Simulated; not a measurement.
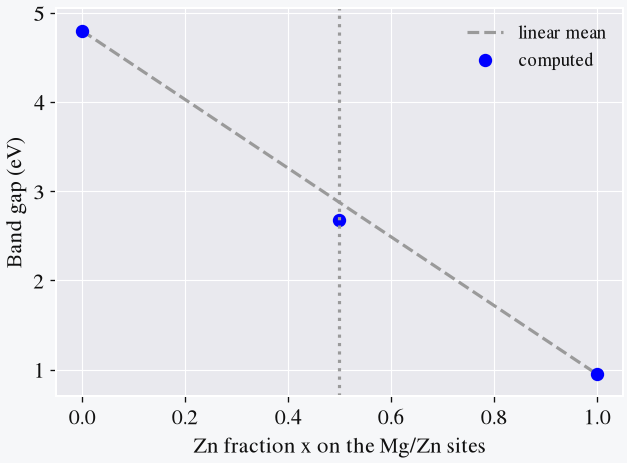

Band gap against composition for ordered alloys between MgO (x = 0) and ZnO (x = 1) on the rocksalt lattice, each cell relaxed with r2SCAN. Gaps are the smallest over the k points computed, and direct or indirect in the zone of each ordered cell. Method: PBE, built-in PAW set, no spin polarisation, no spin-orbit coupling.

| cell | x | atoms | space group | volume (Å³/atom) | gap (eV) | kind |
| --- | --- | --- | --- | --- | --- | --- |
| MgO | 0.00 | 2 | Fm-3m | 9.29 | 4.80 | direct |
| MgZnO₂ | 0.50 | 4 | R-3m ([111] layers) | 9.50 | 2.68 | indirect |
| ZnO | 1.00 | 2 | Fm-3m | 9.72 | 0.95 | indirect |

**Estimate the gap of MgZnO₂ (x = 0.50, 4 atoms, space group P4/mmm, [001] layers).**

The linear mean of the end compounds is 2.88 eV; the mean bowing of the other cells, 0.8 eV, turns it into 2.68 eV. The run gives 1.66 eV (indirect), 1.22 eV under the mean: a bowing parameter b = (mean − gap)/[x(1 − x)] of 4.8 eV.

The end compounds differ in kind (MgO direct, ZnO indirect), so a band edge changes place along the series and b mixes that crossover with true bowing. The end compounds differ by 1.5 % in lattice parameter (cube root of the volume). Small ordered cells aren't random alloys; their gaps depend on the ordering. LDA, GGA and most meta-GGA functionals understate gaps. MgZnO₂: the cell was built by a generator and needn't be a form met in nature. The usual form of ZnO is wurtzite.

Wall times: PBE single point (2 runs, 2 atoms), 0.32 to 5.5 s each on 2 to 4 threads; PBE band structure (2 runs, 4 atoms), 3.3 to 6.7 s each on 2 threads. They ran on various Arm Neoverse and Intel Xeon processors (where recorded). The times give a sense of scale, and aren't a controlled comparison. Some hosts were shared with other jobs. The program was a development build.
